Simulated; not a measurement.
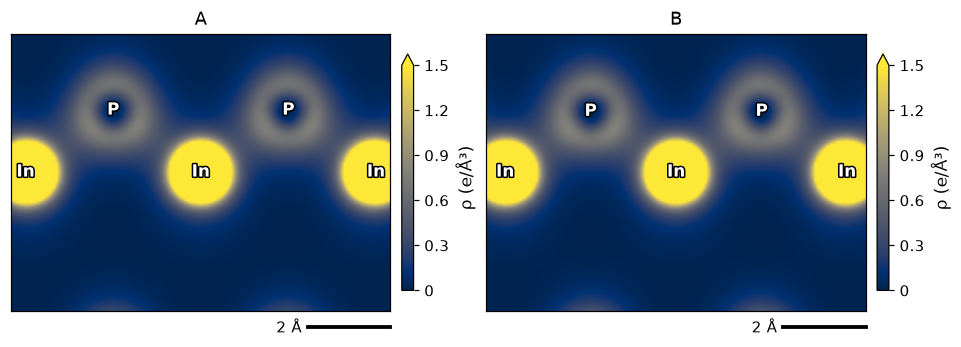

InP. The valence electron density of two cells that differ in size and shape, on the (011̄) plane of each (indices in the axes of the calculation cell), at one length scale and on one colour scale: A has 26.8 Å³ an atom and B 25.0.

These are results of an electronic-structure code, DFT, PBE, plane-wave PAW, default files, scalar-relativistic, frozen cores, not measurements.

In a PAW calculation such maps are meaningful between the atoms, not at the nuclei.

The larger cell:

```xyz
2
Lattice="0.0000 2.9919 2.9919 2.9919 0.0000 2.9919 2.9919 2.9919 0.0000" Properties=species:S:1:pos:R:3 pbc="T T T"
In    0.0000    0.0000    0.0000
P     1.4960    1.4960    1.4960
```

The smaller cell: a = 4.129 Å, b = 4.129 Å, c = 4.150 Å, α = 59.83°, β = 59.83°, γ = 60.33°.

What does the compression do to the bonding and the properties?

Answer. From the larger cell to the smaller, In–P goes from 2.59 to 2.53 Å, and the density at its midpoint from 0.42 to 0.46 e/Å³; the pressure goes from −0.7 to 3.8 GPa.

Run times: of two timed runs behind this (inputs of 2 atoms), the shorter took 23 s of wall time and the longer 41 s, on one thread of Intel Xeon at 2.5 GHz (Skylake/Cascade Lake). The hosts were shared with other jobs. The program was a development build.
